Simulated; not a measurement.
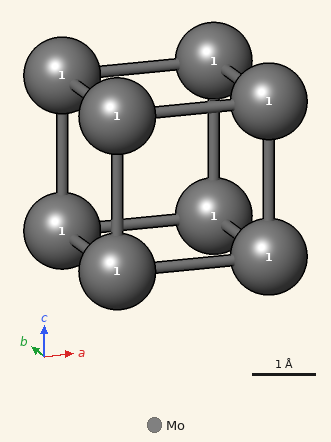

Fig. 1: The starting structure (ball-and-stick view of the cell of the calculation, seen slightly off an axis; atoms are numbered from 1 in the order of the input). Near neighbours in the crystal (not all of them lie inside the picture): Mo has 6 Mo at 2.56 Å.

Geometry relaxation, with input and output: Mo

System: Mo (Pm-3m, 1 atom in the cell).
Method: DFT, BLYP, plane waves (420 eV) with PAW, scalar-relativistic, no spin polarisation.

The structure was built on a prototype by a generator; it need not be a known phase. Figures and captions count atoms from 1; the log counts them from 0 in places.

Input file:
```yaml
crystal:
  lattice:
    - [2.5629259694, 0.0, 0.0]
    - [0.0, 2.5629259694, 0.0]
    - [0.0, 0.0, 2.5629259694]
  atoms:
    - { symbol: Mo, position: [0.0, 0.0, 0.0] }
hamiltonian:
  xc: blyp
  pseudopotentials:
    kind: paw
    paw:
      Mo: "pseudopotentials/Mo.paw"
basis:
  ecutwfc: 420
  fft_grid_basis: typed
kpoints:
  mp_grid: { grid: [12, 12, 12], shift: [0, 0, 0] }
magnetization:
  spin_polarized: false
scf:
  occupations: { method: fermi_dirac, width: 0.1 }
relax:
  max_steps: 60
  f_tol: 0.01
  cell: {}
```

Run on 2 threads of Arm Neoverse V1, 24 GiB of memory available, shared host.

Launch command:
```bash
dft run input.yaml --threads 2 --pin off --max-ram 5120MiB --backend cpu --events-out ev --progress --plain --runs-dir out
```

Output:
```
Engine: dft, aarch64-unknown-linux-gnu
Pseudopotentials: kind: paw
Pseudopotential: Mo, paw, valence charge 14, recommended cutoff 420 eV (normal), [file]
Functional definition: BLYP
  parameter beta = 0.0042
  parameter a = 0.04918
  parameter b = 0.132
  parameter c = 0.2533
  parameter d = 0.349
  exchange = b88_x(beta = beta)
  correlation = lyp_c(a = a, b = b, c = c, d = d)
Crystal: 1 atoms, lattice volume = 16.835 Å³
Basis set: ecut = 420 eV, 341 PW (Γ), exchange–correlation on 36×36×36 points (8 copies of the dense FFT grid, shifted against one another)
Bands: 11, of which v1, the nominal top of the filled ones, is band 7 counted from 1 (6 counted from 0)
Symmetry: 48 space group operations
Space group: Pm-3m (ITA 221), of the structure as read, at distance tolerance 2.6e-5 Å
k-points: 84 of 1728
Non-local potential: Mo, projectors of the file, l = 0: 3, l = 1: 2, l = 2: 2, l = 3: 1
PAW form: soft (Blöchl's): semilocal exchange-correlation on the pseudo side does not see the compensation charge
PAW frozen core: Mo, regenerated for the run's functional, and the local potential with it (the file was generated under x = pbe(κ = 0.804, μ = 0.2195149727645171), c = pbe(β = 0.06672455060314922))
PAW one-centre angular grid: Mo, 590 points (default); XC on 64 Gauss nodes
Initial density: superposition of atomic densities (neutral atoms: chi_scale 0, normalization atom), corrected by the library's trained network
Initial wavefunctions: pseudopotential atomic-orbital guess
Functional: x = b88, c = lyp
SCF iter   1: F=—  HF=-4968.079891 eV  |F-HF|=—  |Δ(HF+E_count)|=         —  Δρ=1.03e-2  dr2=2.11e-2  ethr=1.77e-3  ⟨swp⟩=5.0  Hψ=5507  notcnv=0
preconditioner: auto → none  [metal: Δε(μ)=0.049 eV  Ē_g=7.552 eV  σ=0.100 eV  W_gap=0.12  n_scr=6 (ndim 8)  ℏωp=22.2 eV  f_vac=0.000  D(μ)=1.13/eV (n_scr^D=18)  sad-step TF]
SCF iter   2: F=—  HF=-4968.075279 eV  |F-HF|=—  |Δ(HF+E_count)|=   4.61e-3  Δρ=5.66e-3  dr2=6.61e-3  ethr=1.51e-4  ⟨swp⟩=1.0  Hψ=1596  notcnv=0
SCF iter   3: F=—  HF=-4968.073765 eV  |F-HF|=—  |Δ(HF+E_count)|=   1.51e-3  Δρ=5.67e-4  dr2=4.30e-5  ethr=4.72e-5  ⟨swp⟩=2.1  Hψ=1204  notcnv=0
SCF iter   4: F=—  HF=-4968.073790 eV  |F-HF|=—  |Δ(HF+E_count)|=   2.55e-5  Δρ=7.01e-5  dr2=3.49e-7  ethr=3.07e-7  ⟨swp⟩=2.6  Hψ=1565  notcnv=0
iter 5 did not close the SCF: its close was put off for the readings that it lacked (scf_convergence_deferred on its scf_iter line)
SCF iter   5: F=-4968.073791 eV  HF=-4968.073791 eV  |F-HF|=4.42e-8  |Δ(HF+E_count)|=   3.50e-7  Δρ=2.01e-5  dr2=5.18e-8  ethr=2.50e-9  ⟨swp⟩=2.0  Hψ=1526  notcnv=0
SCF iter   6: F=-4968.073791 eV  HF=-4968.073791 eV  |F-HF|=4.55e-12  |Δ(HF+E_count)|=   2.11e-8  Δρ=1.05e-6  dr2=9.89e-11  ethr=3.70e-10  ⟨swp⟩=2.3  Hψ=3245  notcnv=0
SCF 1 converged in 6 iterations: F = -4968.073791 eV  dr2 = 9.89e-11
  greatest PAW one-centre occupation: 0.999 electrons in one spin orbital (limit 2), on the Mo atom at site 0 (counted from 0), in its partial waves of l = 0
relax step   1: F+E_penalty+E_count = -4968.07379065 eV  Δ(F+E_penalty+E_count) = +0.000e0 eV  max|allowed force component| = 0.000e0 eV/Å  Δτ_max = 0.0000 Å  P = +19.000 GPa  Ω = 16.835 Å³  (6 SCF iters, dr2 threshold 1.00e-7 eV, accepted)
Crystal: 1 atoms, lattice volume = 19.419 Å³
Basis set: ecut = 420 eV, 389 PW (Γ), exchange–correlation on 36×36×36 points (8 copies of the dense FFT grid, shifted against one another)
Initial density: handed on by an earlier stage of this run
Initial wavefunctions: those handed on with the density
iter 1 solved again at ethr=2.09e-5 eV; its pass at ethr=3.10e-3 eV (dr2=2.93e-3 eV) is discarded
SCF iter   1: F=—  HF=-4968.135817 eV  |F-HF|=—  |Δ(HF+E_count)|=         —  Δρ=6.40e-3  dr2=2.72e-3  ethr=2.09e-5  ⟨swp⟩=1.6  Hψ=7178  notcnv=0
preconditioner: auto → none  [metal: Δε(μ)=0.135 eV  Ē_g=6.494 eV  σ=0.100 eV  W_gap=0.30  n_scr=6 (ndim 8)  ℏωp=20.6 eV  f_vac=0.000  D(μ)=0.97/eV (n_scr^D=6)]
SCF iter   2: F=—  HF=-4968.137142 eV  |F-HF|=—  |Δ(HF+E_count)|=   1.32e-3  Δρ=3.00e-3  dr2=5.69e-4  ethr=1.94e-5  ⟨swp⟩=2.6  Hψ=1359  notcnv=0
SCF iter   3: F=—  HF=-4968.137768 eV  |F-HF|=—  |Δ(HF+E_count)|=   6.27e-4  Δρ=9.41e-4  dr2=8.54e-5  ethr=4.06e-6  ⟨swp⟩=2.5  Hψ=1307  notcnv=0
SCF iter   4: F=—  HF=-4968.137815 eV  |F-HF|=—  |Δ(HF+E_count)|=   4.72e-5  Δρ=7.01e-5  dr2=4.56e-7  ethr=6.10e-7  ⟨swp⟩=2.8  Hψ=1436  notcnv=0
SCF iter   5: F=-4968.137816 eV  HF=-4968.137816 eV  |F-HF|=1.70e-9  |Δ(HF+E_count)|=   5.46e-7  Δρ=4.83e-6  dr2=2.17e-9  ethr=7.14e-10  ⟨swp⟩=4.5  Hψ=3058  notcnv=0
SCF 2 converged in 5 iterations: F = -4968.137816 eV  dr2 = 2.17e-9
relax step   2: F+E_penalty+E_count = -4968.13781592 eV  Δ(F+E_penalty+E_count) = -6.403e-2 eV  max|allowed force component| = 0.000e0 eV/Å  Δτ_max = 0.0000 Å  P = -7.831 GPa  Ω = 19.419 Å³  energy of the carried Pulay correction = -3.985e-4 eV  (5 SCF iters, dr2 threshold 1.00e-7 eV, accepted)
Crystal: 1 atoms, lattice volume = 18.586 Å³
Basis set: ecut = 420 eV, 365 PW (Γ), exchange–correlation on 36×36×36 points (8 copies of the dense FFT grid, shifted against one another)
iter 1 solved again at ethr=1.53e-6 eV; its pass at ethr=3.10e-3 eV (dr2=2.14e-4 eV) is discarded
SCF iter   1: F=—  HF=-4968.161834 eV  |F-HF|=—  |Δ(HF+E_count)|=         —  Δρ=1.95e-3  dr2=2.16e-4  ethr=1.53e-6  ⟨swp⟩=2.6  Hψ=7188  notcnv=0
preconditioner: auto → none  [metal: Δε(μ)=0.043 eV  Ē_g=6.813 eV  σ=0.100 eV  W_gap=0.11  n_scr=6 (ndim 8)  ℏωp=21.1 eV  f_vac=0.000  D(μ)=1.01/eV (n_scr^D=6)]
SCF iter   2: F=—  HF=-4968.161961 eV  |F-HF|=—  |Δ(HF+E_count)|=   1.28e-4  Δρ=9.87e-4  dr2=5.73e-5  ethr=1.53e-6  ⟨swp⟩=1.0  Hψ=924  notcnv=0
SCF iter   3: F=—  HF=-4968.162028 eV  |F-HF|=—  |Δ(HF+E_count)|=   6.68e-5  Δρ=1.44e-4  dr2=3.97e-6  ethr=4.09e-7  ⟨swp⟩=2.3  Hψ=1264  notcnv=0
SCF iter   4: F=-4968.162027 eV  HF=-4968.162027 eV  |F-HF|=1.65e-8  |Δ(HF+E_count)|=   1.39e-6  Δρ=2.10e-5  dr2=3.61e-8  ethr=7.14e-10  ⟨swp⟩=2.8  Hψ=3806  notcnv=0
SCF 3 converged in 4 iterations: F = -4968.162027 eV  dr2 = 3.61e-8
relax step   3: F+E_penalty+E_count = -4968.16202675 eV  Δ(F+E_penalty+E_count) = -2.421e-2 eV  max|allowed force component| = 0.000e0 eV/Å  Δτ_max = 0.0000 Å  P = -1.183 GPa  Ω = 18.586 Å³  energy of the carried Pulay correction = -2.764e-4 eV  (4 SCF iters, dr2 threshold 1.00e-7 eV, accepted)
Crystal: 1 atoms, lattice volume = 18.446 Å³
iter 1 solved again at ethr=6.09e-8 eV; its pass at ethr=3.10e-3 eV (dr2=8.52e-6 eV) is discarded
SCF iter   1: F=—  HF=-4968.162510 eV  |F-HF|=—  |Δ(HF+E_count)|=         —  Δρ=3.42e-4  dr2=6.62e-6  ethr=6.09e-8  ⟨swp⟩=3.2  Hψ=6908  notcnv=0
preconditioner: auto → none  [metal: Δε(μ)=0.044 eV  Ē_g=6.870 eV  σ=0.100 eV  W_gap=0.11  n_scr=6 (ndim 8)  ℏωp=21.2 eV  f_vac=0.000  D(μ)=1.01/eV (n_scr^D=6)]
SCF iter   2: F=—  HF=-4968.162525 eV  |F-HF|=—  |Δ(HF+E_count)|=   1.53e-5  Δρ=1.71e-4  dr2=1.69e-6  ethr=4.73e-8  ⟨swp⟩=1.7  Hψ=1112  notcnv=0
SCF iter   3: F=—  HF=-4968.162527 eV  |F-HF|=—  |Δ(HF+E_count)|=   1.88e-6  Δρ=3.66e-5  dr2=2.07e-7  ethr=1.21e-8  ⟨swp⟩=2.5  Hψ=1334  notcnv=0
SCF iter   4: F=-4968.162527 eV  HF=-4968.162527 eV  |F-HF|=1.06e-9  |Δ(HF+E_count)|=   4.80e-8  Δρ=3.79e-6  dr2=1.22e-9  ethr=7.14e-10  ⟨swp⟩=4.0  Hψ=2947  notcnv=0
SCF 4 converged in 4 iterations: F = -4968.162527 eV  dr2 = 1.22e-9
relax step   4: F+E_penalty+E_count = -4968.16252678 eV  Δ(F+E_penalty+E_count) = -5.000e-4 eV  max|allowed force component| = 0.000e0 eV/Å  Δτ_max = 0.0000 Å  P = +0.101 GPa  Ω = 18.446 Å³  energy of the carried Pulay correction = -2.552e-4 eV  (4 SCF iters, dr2 threshold 1.00e-7 eV, accepted)
Crystal: 1 atoms, lattice volume = 18.457 Å³
iter 1 solved again at ethr=4.00e-10 eV; its pass at ethr=3.10e-3 eV (dr2=5.60e-8 eV) is discarded
SCF iter   1: F=—  HF=-4968.162517 eV  |F-HF|=—  |Δ(HF+E_count)|=         —  Δρ=2.65e-5  dr2=4.04e-8  ethr=4.00e-10  ⟨swp⟩=3.1  Hψ=6813  notcnv=0
preconditioner: auto → none  [metal: Δε(μ)=0.044 eV  Ē_g=6.866 eV  σ=0.100 eV  W_gap=0.11  n_scr=6 (ndim 8)  ℏωp=21.2 eV  f_vac=0.000  D(μ)=1.01/eV (n_scr^D=6)]
SCF iter   2: F=-4968.162529 eV  HF=-4968.162529 eV  |F-HF|=7.42e-9  |Δ(HF+E_count)|=   1.12e-5  Δρ=1.26e-5  dr2=9.11e-9  ethr=1.81e-10  ⟨swp⟩=2.8  Hψ=3280  notcnv=0
SCF 5 converged in 2 iterations: F = -4968.162529 eV  dr2 = 9.11e-9
relax step   5: F+E_penalty+E_count = -4968.16252851 eV  Δ(F+E_penalty+E_count) = -1.733e-6 eV  max|allowed force component| = 0.000e0 eV/Å  Δτ_max = 0.0000 Å  P = -0.002 GPa  Ω = 18.457 Å³  energy of the carried Pulay correction = -2.569e-4 eV  (2 SCF iters, dr2 threshold 2.53e-8 eV, accepted)
Initial wavefunctions: pseudopotential atomic-orbital guess (no wavefunctions were taken with the density)
iter 1 solved again at ethr=4.11e-8 eV; its pass at ethr=3.10e-3 eV (dr2=5.76e-6 eV) is discarded
SCF iter   1: F=—  HF=-4968.162788 eV  |F-HF|=—  |Δ(HF+E_count)|=         —  Δρ=2.14e-4  dr2=4.73e-7  ethr=4.11e-8  ⟨swp⟩=3.1  Hψ=8118  notcnv=0
preconditioner: auto → none  [metal: Δε(μ)=0.044 eV  Ē_g=6.865 eV  σ=0.100 eV  W_gap=0.11  n_scr=6 (ndim 8)  ℏωp=21.2 eV  f_vac=0.000  D(μ)=1.01/eV (n_scr^D=6)]
SCF iter   2: F=—  HF=-4968.162834 eV  |F-HF|=—  |Δ(HF+E_count)|=   4.69e-5  Δρ=1.07e-4  dr2=1.16e-7  ethr=3.38e-9  ⟨swp⟩=1.1  Hψ=954  notcnv=0
SCF iter   3: F=—  HF=-4968.162849 eV  |F-HF|=—  |Δ(HF+E_count)|=   1.44e-5  Δρ=3.89e-6  dr2=2.28e-9  ethr=8.30e-10  ⟨swp⟩=2.1  Hψ=1207  notcnv=0
SCF iter   4: F=—  HF=-4968.162849 eV  |F-HF|=—  |Δ(HF+E_count)|=   1.45e-9  Δρ=1.01e-6  dr2=3.50e-11  ethr=1.63e-11  ⟨swp⟩=2.2  Hψ=1454  notcnv=0
SCF iter   5: F=-4968.162849 eV  HF=-4968.162849 eV  |F-HF|=3.64e-12  |Δ(HF+E_count)|=  1.08e-10  Δρ=1.39e-7  dr2=1.33e-12  ethr=1.00e-12  ⟨swp⟩=5.0  Hψ=3393  notcnv=0
SCF 6 converged in 5 iterations: F = -4968.162849 eV  dr2 = 1.33e-12
relax step   6: F+E_penalty+E_count = -4968.16284891 eV  Δ(F+E_penalty+E_count) = -3.204e-4 eV  max|allowed force component| = 0.000e0 eV/Å  Δτ_max = 0.0000 Å  P = +0.019 GPa  Ω = 18.457 Å³  stress off target by 1.86e-2 GPa  SCF on the basis re-selected at this cell (its energy is not comparable with the rows above)  (5 SCF iters)
```

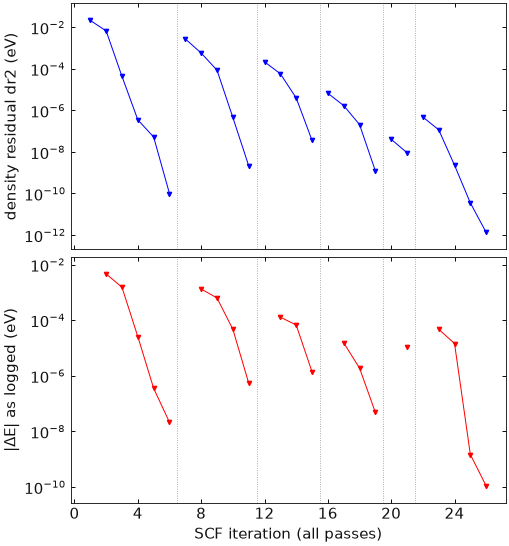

Fig. 2: Convergence of the self-consistent field: density residual dr2 and size of the energy change against the SCF iteration. The dotted lines part the SCF passes of the relaxation: geometry steps, rejected trials and re-solves on a re-selected basis. The 6 passes take 2 to 6 iterations each, 26 in all.

```
basis re-selected at this cell: Δ(F+E_penalty+E_count) = -3.204e-4 eV, ΔP = +0.020 GPa vs the last step (what re-selecting the basis moved, of the pressure what is left beyond the Pulay correction that the steps carried, after the strain that the cell walked since its last selection, with what the two solves' SCF thresholds leave and, on support functions, any second-order correction that the steps lacked; it is no measure of the basis error at this ecutwfc). This SCF's stress stands 1.86e-2 GPa from its target on what of the cell is left free (relax.cell.stress_tol is 5.00e-2 GPa) and its largest allowed force component is 0.00e0 eV/Å (relax.f_tol is 1.00e-2 eV/Å): within both
SCF converged after 5 iterations
Free energy (F): -4968.162849 eV
Harris-Foulkes:  -4968.162849 eV  (|F-HF|=3.64e-12)
Internal energy: -4968.129480 eV  (E = F + TS)
E sigma→0 (E₀):  -4968.146165 eV
Entropy (-TS):   -0.033369 eV (-33.369 meV/atom)
Fermi energy:    17.667402 eV
--- Per-component energies (eV) ---
  E_band       = -97.573244
  E_kinetic    = 440.808519
  E_local      = -966.805754  (includes V_loc(G=0)·N_el)
  E_nonlocal   = 145.064990
  E_hartree    = 325.540579
  E_xc         = -179.355402
  E_vxc        = -223.316769  (∫ρ·V_xc dr)
  E_paw        = -3218.404770  (= ΣΔE_a)
  E_vpaw       = -144.405457  (= ΣTr[D̂ρ^β])
  E_aug_tail   = 0.000032  (compensation charges beyond the density's cutoff)
  E_ewald      = -1515.066125
  E_core_change = 0.088450  (= ΣΔE_core)
  E_smearing   = -0.033369  (= −TS)
  E_closure    = 0.000000  (closes the sum)
  Σ components = -4968.162849   (vs F -4968.162849, Δ=0.00e0)
--- Forces (eV/Å), atoms counted from 1 ---
  atom   1  Mo    -0.00000000    -0.00000000     0.00000000
  max |Σ_I F_I| component: 1.10e-32 eV/Å
--- Stress (GPa, compression-positive) ---
        0.018649      -0.000000      -0.000000
        0.000000       0.018649       0.000000
       -0.000000       0.000000       0.018649
  P = ⅓ Tr σ = 0.0186 GPa (0.186 kbar)
--- Relaxed structure (5 steps of the walk, 5 accepted, 1 SCFs on fresh bases) ---
  F+E_penalty+E_count = -4968.16284891 eV   max|allowed force component| = 0.000e0 eV/Å   (the final SCF, on the basis selected at the relaxed cell)
  cell:  # Å, volume = 18.4567 Å³
    - [2.642720049738027, 2.5478448222622813e-34, 5.135813185032629e-34]
    - [2.3091097562392798e-33, 2.642720049738027, 0.0]
    - [1.5407439555097887e-33, 0.0, 2.642720049738027]
  atoms:
    - { symbol: Mo, position: [0.0, 0.0, 0.0] }
```

Trajectory as extended XYZ (Å, eV, eV/Å), 6 frames, from step=1 to step=6:
```
1
Lattice="2.5629 0.0000 0.0000 0.0000 2.5629 0.0000 0.0000 0.0000 2.5629" Properties=species:S:1:pos:R:3:forces:R:3 step=1 energy=-4968.07379 pressure_GPa=19.00
Mo    0.0000    0.0000    0.0000    0.0000   0.0000   0.0000
1
Lattice="2.6879 0.0000 0.0000 0.0000 2.6879 0.0000 0.0000 0.0000 2.6879" Properties=species:S:1:pos:R:3:forces:R:3 step=2 energy=-4968.13782 pressure_GPa=-7.83
Mo    0.0000    0.0000    0.0000    0.0000   0.0000   0.0000
1
Lattice="2.6489 0.0000 0.0000 0.0000 2.6489 0.0000 0.0000 0.0000 2.6489" Properties=species:S:1:pos:R:3:forces:R:3 step=3 energy=-4968.16203 pressure_GPa=-1.18
Mo    0.0000    0.0000    0.0000    0.0000   0.0000   0.0000
1
Lattice="2.6422 0.0000 0.0000 0.0000 2.6422 0.0000 0.0000 0.0000 2.6422" Properties=species:S:1:pos:R:3:forces:R:3 step=4 energy=-4968.16253 pressure_GPa=0.10
Mo    0.0000    0.0000    0.0000    0.0000   0.0000   0.0000
1
Lattice="2.6427 0.0000 0.0000 0.0000 2.6427 0.0000 0.0000 0.0000 2.6427" Properties=species:S:1:pos:R:3:forces:R:3 step=5 energy=-4968.16253 pressure_GPa=-0.00
Mo    0.0000    0.0000    0.0000    0.0000   0.0000   0.0000
1
Lattice="2.6427 0.0000 0.0000 0.0000 2.6427 0.0000 0.0000 0.0000 2.6427" Properties=species:S:1:pos:R:3:forces:R:3 step=6 energy=-4968.16285 pressure_GPa=0.02
Mo    0.0000    0.0000    0.0000    0.0000   0.0000   0.0000
```

Summary:

| quantity | value |
| --- | --- |
| outcome | converged |
| space group (tolerance 0.01 Å) | Pm-3m (221) |
| electrons treated | 14 |
| free energy | −4968.1628 eV |
| Fermi energy | 17.667 eV |
| pressure | 0.02 GPa |
| final volume | 18.46 Å³ |
| largest force (length of the vector) at the end | under 0.001 eV/Å |
| final cell | a = 2.643 Å, b = 2.643 Å, c = 2.643 Å, α = 90.00°, β = 90.00°, γ = 90.00° |
| wall time | 3.6 s (CPU time 6.2 s) |
| peak memory | 0.28 GiB |
